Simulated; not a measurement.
# The black phosphorene monolayer between two gates

Aim: charge, voltage and capacitance of the black phosphorene monolayer in a field-effect set-up.

Method: plane-wave DFT, PBE-D3(BJ), built-in PAW (set soft_1); PAW set soft_1, in the first sound run; inputs show where later runs differ.

### 1. The structure

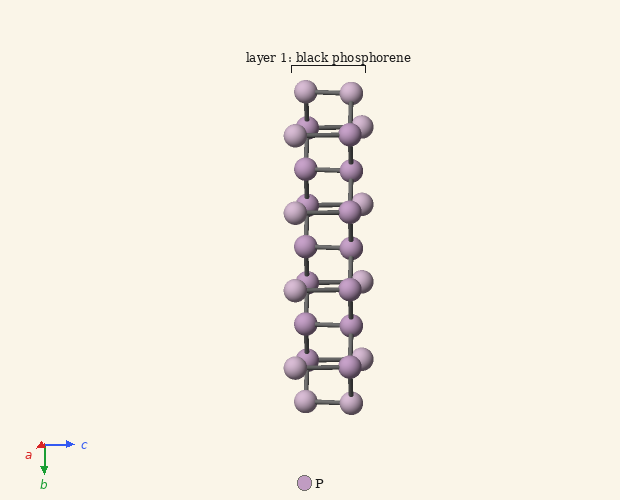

The cell as given, from the side, with the c axis across the page (phosphorus pink). 1×3×1 cells are drawn. Some periodic images of atoms are drawn too.

The cell holds 4 atoms: 4 P. Cell: a = 4.620 Å, b = 3.300 Å, c = 35.440 Å, α = 90.0°, β = 90.0°, γ = 90.0°. Vacuum lies along c.

### 2. Relaxing the slab

The starting cell is a guess, so the in-plane lattice and the atoms are relaxed first, with the slab cut off from its images along the normal.

File input.yaml:

```yaml
crystal:
  lattice:
    - [4.62, 0.0, 0.0]
    - [0.0, 3.3, 0.0]
    - [0.0, 0.0, 35.4400000008]
  atoms:
    - { symbol: P, position: [0.09, 0.0, 0.4683972912] }
    - { symbol: P, position: [0.41, 0.5, 0.4712189616] }
    - { symbol: P, position: [0.91, 0.0, 0.5316027088] }
    - { symbol: P, position: [0.59, 0.5, 0.5287810384] }
  periodic: [true, true, false]
kpoints:
  mp_grid: { grid: [8, 10, 1] }
hamiltonian:
  xc: pbe
  dispersion: d3bj
  pseudopotentials: { kind: paw, paw: { folder: soft_1 } }
scf:
  occupations: { method: fermi_dirac, width: 0.05 }
  convergence: { dr2_threshold: 1.0e-09 }
relax:
  f_tol: 0.004
  max_steps: 90
  cell: {}
output:
  write_potential: true
  write_density: true
  volumetric_format: npy
```

The run is started by

```sh
dft run input.yaml --threads 4 --pin off --max-ram 8192MiB --backend cpu --events-out ev --progress --plain --runs-dir out
```

Numbers of over 12 decimals in the logs are rounded to 6 here.

What it wrote:

```text
Warning: relax.cell: scf.convergence.dr2_threshold = 1e-9 eV is looser than the 2.66991328131e-10 eV advised for a relaxation that steers and ends on the stress (1e-10 eV for each atom of the cell: 4, times the square of relax.cell.stress_2d_tol = 0.05 N/m over 12.2 Å (the atoms' height at the walk's start and 5 Å past either face), 4.085e-2 GPa, over a crystal's default 0.05). What an SCF threshold leaves in a stress goes as its square root, and in the free energy as the threshold itself, and one threshold admits the most on a small cell: [figures from the program's tests cut] Set scf.convergence.dr2_threshold to 2.66991328131e-10 eV or tighter. [rest of the remark cut]
Engine: dft, x86_64-unknown-linux-gnu
Pseudopotentials: kind: paw
Pseudopotential: P, paw, valence charge 5, recommended cutoff 420 eV (normal), soft_1/P.paw
Functional definition: PBE
  parameter kappa = 0.804
  parameter beta = 0.066725
  exchange = pbe_x(kappa = kappa, mu = beta*pi^2/3)
  correlation = pbe_c(beta = beta)
Crystal: 4 atoms, lattice volume = 540.318 Å³
Basis set: ecut = 420 eV, 10667 PW (Γ), exchange–correlation on 64×48×480 points (8 copies of the dense FFT grid, shifted against one another)
Bands: 14, of which v1, the nominal top of the filled ones, is band 10 counted from 1 (9 counted from 0)
Symmetry: 4 space group operations
Space group: P2/m (ITA 10), of the structure as read, at distance tolerance 8.1e-5 Å
k-points: 30 of 80
Non-local potential: P, projectors of the file, l = 0: 2, l = 1: 2, l = 2: 1
PAW form: soft (Blöchl's): semilocal exchange-correlation on the pseudo side does not see the compensation charge
PAW one-centre angular grid: P, 110 points (default); XC on 64 Gauss nodes
Initial density: superposition of atomic densities (neutral atoms: chi_scale 0, normalization atom)
Initial wavefunctions: pseudopotential atomic-orbital guess
Functional: x = pbe(κ = 0.804, μ = 0.219515), c = pbe(β = 0.066725)
SCF iter   1: F=—  HF=-3023.700938 eV  |F-HF|=—  |Δ(HF+E_count)|=         —  Δρ=1.49e-2  dr2=8.95e-1  ethr=3.10e-3  ⟨swp⟩=16.0  Hψ=5042  notcnv=0
preconditioner: auto → Resta (q_TF=auto, 1.575 Å⁻¹)  ε∞=1.7  [insulator: Δε(μ)=0.774 eV  Ē_g=8.798 eV  σ=0.050 eV  W_gap=1.00  n_scr=34 (ndim 8)  ℏωp=7.1 eV  f_vac=0.794  D(μ)=0.00/eV (n_scr^D=0)  ε∞_Penn≈1.7  vacuum switching on, ρ_ref=5.6e-3 e/Å³]
SCF iter   2: F=—  HF=-3023.522956 eV  |F-HF|=—  |Δ(HF+E_count)|=   1.78e-1  Δρ=7.55e-3  dr2=2.16e-1  ethr=3.10e-3  ⟨swp⟩=1.9  Hψ=712  notcnv=0
SCF iter   3: F=—  HF=-3023.499710 eV  |F-HF|=—  |Δ(HF+E_count)|=   2.32e-2  Δρ=1.44e-3  dr2=2.43e-2  ethr=1.08e-3  ⟨swp⟩=3.3  Hψ=902  notcnv=0
SCF iter   4: F=—  HF=-3023.493121 eV  |F-HF|=—  |Δ(HF+E_count)|=   6.59e-3  Δρ=5.29e-4  dr2=2.03e-3  ethr=1.21e-4  ⟨swp⟩=3.6  Hψ=1093  notcnv=0
SCF iter   5: F=—  HF=-3023.493121 eV  |F-HF|=—  |Δ(HF+E_count)|=   3.68e-7  Δρ=3.61e-4  dr2=1.25e-3  ethr=1.01e-5  ⟨swp⟩=3.4  Hψ=985  notcnv=0
SCF iter   6: F=—  HF=-3023.492727 eV  |F-HF|=—  |Δ(HF+E_count)|=   3.94e-4  Δρ=1.39e-4  dr2=1.69e-4  ethr=6.25e-6  ⟨swp⟩=2.3  Hψ=725  notcnv=0
SCF iter   7: F=—  HF=-3023.492666 eV  |F-HF|=—  |Δ(HF+E_count)|=   6.08e-5  Δρ=3.64e-5  dr2=1.22e-5  ethr=8.45e-7  ⟨swp⟩=2.9  Hψ=844  notcnv=0
SCF iter   8: F=—  HF=-3023.492658 eV  |F-HF|=—  |Δ(HF+E_count)|=   8.11e-6  Δρ=6.18e-6  dr2=4.27e-7  ethr=6.08e-8  ⟨swp⟩=2.9  Hψ=893  notcnv=0
SCF iter   9: F=—  HF=-3023.492686 eV  |F-HF|=—  |Δ(HF+E_count)|=   2.73e-5  Δρ=1.11e-6  dr2=1.83e-8  ethr=2.13e-9  ⟨swp⟩=3.5  Hψ=984  notcnv=0
SCF iter  10: F=-3023.492686 eV  HF=-3023.492686 eV  |F-HF|=2.73e-10  |Δ(HF+E_count)|=   3.20e-9  Δρ=2.03e-7  dr2=2.20e-10  ethr=5.00e-12  ⟨swp⟩=10.9  Hψ=4135  notcnv=0
SCF 1 converged in 10 iterations: F = -3023.492686 eV  dr2 = 2.20e-10
  greatest PAW one-centre occupation: 0.812 electrons in one spin orbital (limit 2), on the P atom at site 2 (counted from 0), in its partial waves of l = 0
relax step   1: F+E_penalty+E_count = -3023.49268551 eV  Δ(F+E_penalty+E_count) = +0.000e0 eV  max|allowed force component| = 1.088e0 eV/Å  Δτ_max = 0.0000 Å  P = -0.951 N/m  Ω = 540.318 Å³  fix = [c, alpha, beta]  reactions: c +0.000 N/m; beta +0.000 N/m/rad  (10 SCF iters, accepted)
Crystal: 4 atoms, lattice volume = 532.152 Å³
Basis set: ecut = 420 eV, 10515 PW (Γ), exchange–correlation on 64×48×480 points (8 copies of the dense FFT grid, shifted against one another)
Initial density: handed on by an earlier stage of this run
Initial wavefunctions: those handed on with the density
iter 1 solved again at ethr=3.82e-4 eV; its pass at ethr=3.10e-3 eV (dr2=7.64e-2 eV) is discarded
SCF iter   1: F=—  HF=-3023.554900 eV  |F-HF|=—  |Δ(HF+E_count)|=         —  Δρ=3.48e-3  dr2=7.66e-2  ethr=3.82e-4  ⟨swp⟩=2.2  Hψ=5312  notcnv=0
preconditioner: auto → Resta (q_TF=auto, 1.579 Å⁻¹)  ε∞=1.7  [insulator: Δε(μ)=0.747 eV  Ē_g=8.785 eV  σ=0.050 eV  W_gap=1.00  n_scr=34 (ndim 8)  ℏωp=7.2 eV  f_vac=0.803  D(μ)=0.00/eV (n_scr^D=0)  ε∞_Penn≈1.7  vacuum switching on, ρ_ref=5.6e-3 e/Å³]
SCF iter   2: F=—  HF=-3023.531691 eV  |F-HF|=—  |Δ(HF+E_count)|=   2.32e-2  Δρ=1.63e-3  dr2=1.18e-2  ethr=3.82e-4  ⟨swp⟩=3.3  Hψ=832  notcnv=0
SCF iter   3: F=—  HF=-3023.530069 eV  |F-HF|=—  |Δ(HF+E_count)|=   1.62e-3  Δρ=5.35e-4  dr2=2.38e-3  ethr=5.89e-5  ⟨swp⟩=3.3  Hψ=1008  notcnv=0
SCF iter   4: F=—  HF=-3023.529657 eV  |F-HF|=—  |Δ(HF+E_count)|=   4.12e-4  Δρ=1.89e-4  dr2=1.28e-4  ethr=1.19e-5  ⟨swp⟩=2.7  Hψ=731  notcnv=0
SCF iter   5: F=—  HF=-3023.529681 eV  |F-HF|=—  |Δ(HF+E_count)|=   2.42e-5  Δρ=2.38e-5  dr2=2.68e-6  ethr=6.42e-7  ⟨swp⟩=2.9  Hψ=897  notcnv=0
SCF iter   6: F=—  HF=-3023.529627 eV  |F-HF|=—  |Δ(HF+E_count)|=   5.38e-5  Δρ=5.66e-6  dr2=3.72e-7  ethr=1.34e-8  ⟨swp⟩=3.4  Hψ=971  notcnv=0
SCF iter   7: F=—  HF=-3023.529654 eV  |F-HF|=—  |Δ(HF+E_count)|=   2.68e-5  Δρ=1.67e-6  dr2=2.39e-8  ethr=1.86e-9  ⟨swp⟩=2.8  Hψ=831  notcnv=0
SCF iter   8: F=-3023.529654 eV  HF=-3023.529654 eV  |F-HF|=7.01e-10  |Δ(HF+E_count)|=   4.13e-9  Δρ=3.00e-7  dr2=4.75e-10  ethr=5.00e-12  ⟨swp⟩=11.4  Hψ=4248  notcnv=0
SCF 2 converged in 8 iterations: F = -3023.529654 eV  dr2 = 4.75e-10
  greatest PAW one-centre occupation: 0.810 electrons in one spin orbital (limit 2), on the P atom at site 3 (counted from 0), in its partial waves of l = 0
relax step   2: F+E_penalty+E_count = -3023.52965430 eV  Δ(F+E_penalty+E_count) = -3.697e-2 eV  max|allowed force component| = 4.849e-1 eV/Å  Δτ_max = 0.1072 Å  P = -0.415 N/m  Ω = 532.152 Å³  energy of the carried Pulay correction = +4.501e-5 eV  fix = [c, alpha, beta]  reactions: c +0.000 N/m; beta +0.000 N/m/rad  (8 SCF iters, accepted)
[...]
SCF iter   8: F=—  HF=-3023.609480 eV  |F-HF|=—  |Δ(HF+E_count)|=   5.05e-9  Δρ=3.49e-7  dr2=1.08e-9  ethr=5.00e-12  ⟨swp⟩=14.1  Hψ=4164  notcnv=0
SCF iter   9: F=-3023.609480 eV  HF=-3023.609480 eV  |F-HF|=3.50e-11  |Δ(HF+E_count)|=  2.25e-10  Δρ=8.33e-8  dr2=6.76e-11  ethr=5.00e-12  ⟨swp⟩=10.7  Hψ=3027  notcnv=0
SCF 3 converged in 9 iterations: F = -3023.609480 eV  dr2 = 6.76e-11
  greatest PAW one-centre occupation: 0.807 electrons in one spin orbital (limit 2), on the P atom at site 2 (counted from 0), in its partial waves of l = 0
relax step   3: F+E_penalty+E_count = -3023.60947977 eV  Δ(F+E_penalty+E_count) = -7.983e-2 eV  max|allowed force component| = 1.292e-1 eV/Å  Δτ_max = 0.0697 Å  P = -0.071 N/m  Ω = 528.760 Å³  energy of the carried Pulay correction = +6.391e-5 eV  fix = [c, alpha, beta]  reactions: c +0.000 N/m; beta -0.000 N/m/rad  (9 SCF iters, accepted)
[...]
relax step   4: F+E_penalty+E_count = -3023.61628757 eV  Δ(F+E_penalty+E_count) = -6.808e-3 eV  max|allowed force component| = 9.776e-2 eV/Å  Δτ_max = 0.0189 Å  P = +0.038 N/m  Ω = 522.283 Å³  energy of the carried Pulay correction = +1.003e-4 eV  fix = [c, alpha, beta]  reactions: c +0.000 N/m; beta -0.000 N/m/rad  (7 SCF iters, accepted)
[...]
relax step   5: F+E_penalty+E_count = -3023.59919354 eV  Δ(F+E_penalty+E_count) = +1.709e-2 eV  max|allowed force component| = 3.223e-1 eV/Å  Δτ_max = 0.0476 Å  P = -0.098 N/m  Ω = 520.485 Å³  energy of the carried Pulay correction = +1.105e-4 eV  fix = [c, alpha, beta]  (8 SCF iters, rejected (line search))
[...]
relax step   6: F+E_penalty+E_count = -3023.61902406 eV  Δ(F+E_penalty+E_count) = -2.736e-3 eV  max|allowed force component| = 3.579e-2 eV/Å  Δτ_max = 0.0148 Å  P = +0.012 N/m  Ω = 519.989 Å³  energy of the carried Pulay correction = +1.133e-4 eV  fix = [c, alpha, beta]  reactions: c -0.000 N/m; beta -0.000 N/m/rad  (8 SCF iters, accepted)
[...]
relax step   7: F+E_penalty+E_count = -3023.61937289 eV  Δ(F+E_penalty+E_count) = -3.488e-4 eV  max|allowed force component| = 1.191e-2 eV/Å  Δτ_max = 0.0042 Å  P = -0.008 N/m  Ω = 518.806 Å³  energy of the carried Pulay correction = +1.201e-4 eV  fix = [c, alpha, beta]  reactions: c -0.000 N/m; beta -0.000 N/m/rad  (7 SCF iters, accepted)
[...]
relax step   8: F+E_penalty+E_count = -3023.61939233 eV  Δ(F+E_penalty+E_count) = -1.945e-5 eV  max|allowed force component| = 1.059e-3 eV/Å  Δτ_max = 0.0009 Å  P = -0.001 N/m  Ω = 518.697 Å³  energy of the carried Pulay correction = +1.207e-4 eV  fix = [c, alpha, beta]  reactions: c -0.000 N/m; beta -0.000 N/m/rad  (5 SCF iters, accepted)
Basis set: ecut = 420 eV, 10235 PW (Γ), exchange–correlation on 60×48×480 points (8 copies of the dense FFT grid, shifted against one another)
Initial wavefunctions: pseudopotential atomic-orbital guess (no wavefunctions were taken with the density)
iter 1 solved again at ethr=9.83e-7 eV; its pass at ethr=3.10e-3 eV (dr2=1.97e-4 eV) is discarded
SCF iter   1: F=—  HF=-3023.619421 eV  |F-HF|=—  |Δ(HF+E_count)|=         —  Δρ=3.05e-6  dr2=2.56e-8  ethr=9.83e-7  ⟨swp⟩=5.7  Hψ=6913  notcnv=0
eigensolver tolerance schedule: the retry pair's looser diagonalisation over-reported the residual by 7673.08 of it (diagonalisation noise at an unbounded share of the residual, at the tolerance the schedule requests for it); recorded, not acted on — ethr = c·dr2/N_el stays at c = 1.0e-1
preconditioner: auto → Resta (q_TF=auto, 1.586 Å⁻¹)  ε∞=1.7  [insulator: Δε(μ)=0.730 eV  Ē_g=8.852 eV  σ=0.050 eV  W_gap=1.00  n_scr=34 (ndim 8)  ℏωp=7.3 eV  f_vac=0.804  D(μ)=0.00/eV (n_scr^D=0)  ε∞_Penn≈1.7  vacuum switching on, ρ_ref=5.7e-3 e/Å³]
SCF iter   2: F=—  HF=-3023.619319 eV  |F-HF|=—  |Δ(HF+E_count)|=   1.02e-4  Δρ=1.79e-6  dr2=1.73e-8  ethr=1.28e-10  ⟨swp⟩=6.1  Hψ=1738  notcnv=0
SCF iter   3: F=—  HF=-3023.619319 eV  |F-HF|=—  |Δ(HF+E_count)|=  6.33e-10  Δρ=1.28e-6  dr2=3.24e-9  ethr=8.64e-11  ⟨swp⟩=2.3  Hψ=649  notcnv=0
SCF iter   4: F=-3023.619319 eV  HF=-3023.619319 eV  |F-HF|=3.91e-10  |Δ(HF+E_count)|=   9.02e-9  Δρ=2.55e-7  dr2=2.83e-10  ethr=5.00e-12  ⟨swp⟩=14.3  Hψ=4626  notcnv=0
SCF 9 converged in 4 iterations: F = -3023.619319 eV  dr2 = 2.83e-10
relax step   9: F+E_penalty+E_count = -3023.61931883 eV  Δ(F+E_penalty+E_count) = +7.350e-5 eV  max|allowed force component| = 1.051e-3 eV/Å  Δτ_max = 0.0000 Å  P = -0.002 N/m  Ω = 518.697 Å³  fix = [c, alpha, beta]  reactions: c -0.000 N/m; beta -0.000 N/m/rad  stress off target by 4.05e-3 N/m on what of the cell is left free  SCF on the basis re-selected at this cell (its energy is not comparable with the rows above)  (4 SCF iters)
basis re-selected at this cell: Δ(F+E_penalty+E_count) = +7.350e-5 eV, ΔP = -0.001 N/m vs the last step (what re-selecting the basis moved, of the pressure what is left beyond the Pulay correction that the steps carried, after the strain that the cell walked since its last selection, with what the two solves' SCF thresholds leave and, on support functions, any second-order correction that the steps lacked; it is no measure of the basis error at this ecutwfc). The dense FFT grid was sized anew with the basis: this SCF ran on 30×24×240 points, the steps before it on 32×24×240, so part of this shift can come from that change (see relax.cell in the input reference). [rest of the remark cut]
SCF converged after 4 iterations
Free energy (F): -3023.619319 eV
Harris-Foulkes:  -3023.619319 eV  (|F-HF|=3.91e-10)
Internal energy: -3023.619295 eV  (E = F + TS)
E sigma→0 (E₀):  -3023.619307 eV
Entropy (-TS):   -0.000024 eV (-0.006 meV/atom)
Fermi energy:    -4.539797 eV
--- Per-component energies (eV) ---
  E_band       = -222.624463
  E_kinetic    = 273.324718
  E_local      = -18722.722209  (includes V_loc(G=0)·N_el)
  E_nonlocal   = 130.249736
  E_hartree    = 9184.775343
  E_xc         = -290.287619
  E_vxc        = -242.249776  (∫ρ·V_xc dr)
  E_paw        = -2232.615890  (= ΣΔE_a)
  E_vpaw       = -30.777898  (= ΣTr[D̂ρ^β])
  E_aug_tail   = -0.000001  (compensation charges beyond the density's cutoff)
  E_ewald      = 8634.645544
  E_disp       = -0.988917  (pairwise vdW)
  E_smearing   = -0.000024  (= −TS)
  E_closure    = -0.000000  (closes the sum)
  Σ components = -3023.619319   (vs F -3023.619319, Δ=0.00e0)
--- Forces (eV/Å), atoms counted from 1 ---
  atom   1  P      0.00026480    -0.00000000    -0.00105141
  atom   2  P     -0.00035669     0.00000000    -0.00074240
  atom   3  P     -0.00026480     0.00000000     0.00105141
  atom   4  P      0.00035669    -0.00000000     0.00074240
  max |Σ_I F_I| component: 0.00e0 eV/Å
--- 2D stress c σ (N/m, compression-positive) ---
       -0.004052      -0.000000       0.000000
       -0.000000      -0.000335       0.000000
        0.000000       0.000000      -0.000000
  P = ½ c Tr σ = -0.0022 N/m
--- Band table (eV; the first three rows and the last of 30) ---
  k-point 0: bands = [... 6 lower, -8.3930, -6.7944, -6.6991, -4.9204, -4.1901, -3.3685, -2.2192, -1.4775]
  k-point 1: bands = [... 6 lower, -9.0092, -7.3085, -6.7351, -4.9448, -4.0751, -2.4152, -2.1278, -1.3382]
  k-point 2: bands = [... 6 lower, -9.1980, -7.8847, -6.6219, -5.1724, -3.7350, -3.2422, -0.9936, -0.6976]
  k-point 29: bands = [... 6 lower, -9.7800, -9.7800, -6.2229, -6.2228, -2.5253, -2.5253, -0.6800, -0.6799]
  the weakly bound empty levels are not read free of the cell's end (no_gap_told)
--- Relaxed structure (8 steps of the walk, 7 accepted, 1 SCFs on fresh bases) ---
  F+E_penalty+E_count = -3023.61931883 eV   max|allowed force component| = 1.051e-3 eV/Å   (the final SCF, on the basis selected at the relaxed cell)
  cell:  # Å, volume = 518.6967 Å³
    - [4.441042, 0.0, 0]
    - [0.0, 3.295603, 0.0]
    - [0, 0.0, 35.4400000008]
  atoms:
    - { symbol: P, position: [0.082538, 0.0, 0.470046] }
    - { symbol: P, position: [0.417465, 0.500000, 0.470046] }
    - { symbol: P, position: [0.917462, 0.0, 0.529954] }
    - { symbol: P, position: [0.582535, 0.500000, 0.529954] }
```

Run time: 21 s. Hardware: 4 threads of AMD EPYC 9R14 (Zen 4), shared host; peak memory 0.86 GiB; 74 s of CPU time.

Relaxation path:

```
step  energy less that of the first step (eV)  largest force component (eV/Å)  volume (Å³)
   1                                   0.0000                          1.0877       540.32
   2                                  -0.0370                          0.4849       532.15
   3                                  -0.1168                          0.1292       528.76
   4                                  -0.1236                          0.0978       522.28
   5                                  -0.1065                          0.3223       520.48
   6                                  -0.1263                          0.0358       519.99
   7                                  -0.1267                          0.0119       518.81
   8                                  -0.1267                          0.0011       518.70
  9*                                  -0.1266                          0.0011       518.70
```

Relaxation steps marked * repeat the geometry before them on a plane-wave basis chosen anew for their cell, so energy and pressure can jump there. Relaxation step 5 was tried and not accepted.

The run keeps the 4 symmetry operations that it works with, so distortions that break them were not tested.

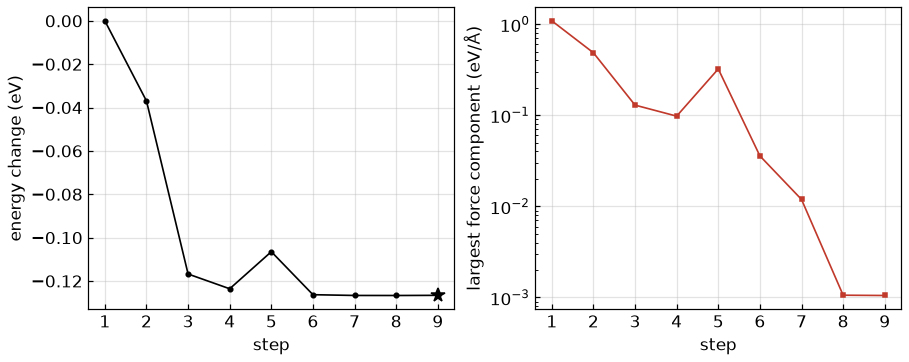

Energy and largest force along the relaxation. Stars mark steps on a basis chosen anew.

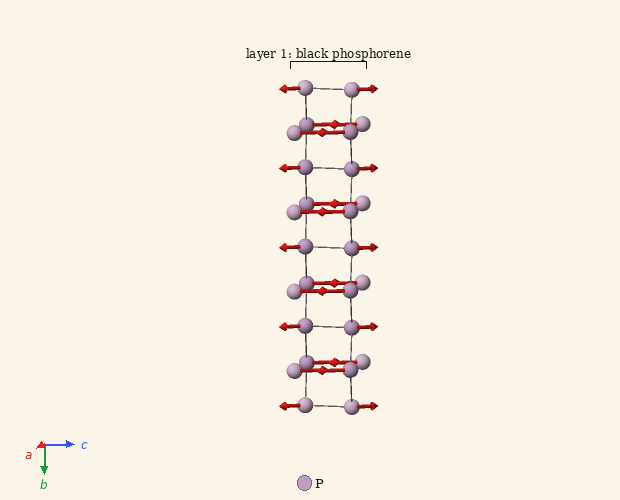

Displacements in the relaxation, exaggerated, measured against the changing cell; the longest in the cell stands for 0.07 Å. 1×3×1 cells are drawn. Some periodic images of atoms are drawn too.

```
cell as run  before  after  change
      a (Å)   4.620  4.441  -3.9 %
      b (Å)   3.300  3.296  -0.1 %
```

The atoms that moved most (Å, along periodic axes as changes of fractional coordinates times the final cell, across vacuum about the mean position):

```
atom      dx     dy      dz  length
  P1  -0.033  0.000   0.058   0.067
  P3   0.033  0.000  -0.058   0.067
  P2   0.033  0.000  -0.042   0.053
  P4  -0.033  0.000   0.042   0.053
```

The relaxed structure:

```xyz
4
Lattice="4.4410 0.0000 0.0000 0.0000 3.2956 0.0000 0.0000 0.0000 35.4400" Properties=species:S:1:pos:R:3
P     0.3666    0.0000   16.6584
P     1.8540    1.6478   16.6584
P     4.0745    0.0000   18.7816
P     2.5871    1.6478   18.7816
```

The lattice constant a goes from 4.620 to 4.441 Å.

[end of part 1 of 4]

[Logs are printed without paths, hosts, clocks, repeated set-up lines and the standing remarks that a program may print on its own settings, such as how far it seeks lower states.]

[Hosts, paths, dates, database ids (printed as entryN), source tags and the programs' standing remarks are cut or masked in the printed files.]

[Maps of the electrostatic potential energy from the program leave out the sawtooth potential of an applied field or a dipole correction, so their vacuum need not be flat; planar profiles and work functions include it.]
